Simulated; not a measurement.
```
Bi Se
1.0
     4.14346    0.00000    0.00000
    -2.07173    3.58834    0.00000
     0.00000    0.00000    9.91984
Bi Se
2 3
Direct
  0.66667 0.33333 0.80492
  0.33333 0.66667 0.19508
  0.66667 0.33333 0.35398
  0.33333 0.66667 0.64602
  0.00000 0.00000 0.00000
```

Space group P-3m1; a cell that goes back to a database of computed crystals (as listed there, or changed since), not necessarily the ambient phase; a generated structure, not necessarily the stable one; changed on purpose from its base cell (volume × 0.91, shape and atoms relaxed).

The calculation used DFT PBE, scalar-relativistic, plane waves, PAW.

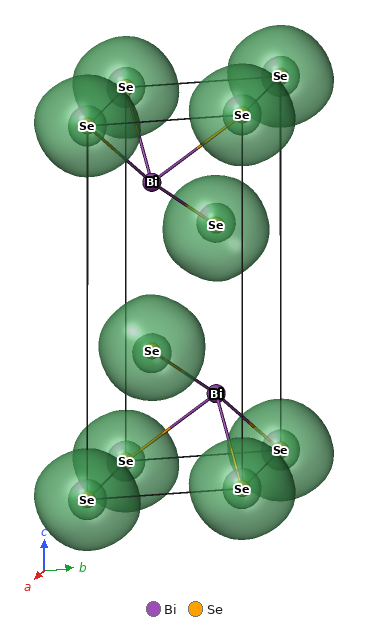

Bi2Se3. Isosurface of the electron localisation function at 0.6 (green), seen slightly off an axis. Only the valence region is drawn (cores and ρ < 0.01 e/Å³ removed). Sticks mark near contacts.

Core electrons are frozen (PAW), and the valence fields are smoothed inside the atomic spheres.

Q: Where are the electrons localised?

A: The ELF exceeds this value in three regions wrapped around Se (the valence shell of each), counted in one cell of 5 atoms. Regions shared between cells count once.

Values along some short contacts:
Bi–Se (2.86 Å): the ELF is about 0.45 at the midpoint and 0.35 at its lowest between the atoms. Bi–Se (3.08 Å): the ELF is about 0.30 at the midpoint.

Cost: the PBE fixed-volume relaxation behind this (5 atoms in its input) needed 60 s on one thread of Arm Neoverse V1, with a peak memory of 0.48 GiB. The command was `dft run input.yaml --threads 1 --pin off --max-ram 2560MiB --backend cpu --events-out ev --progress --plain --runs-dir out`. The host was shared, so the time is rough. The program was a development build.
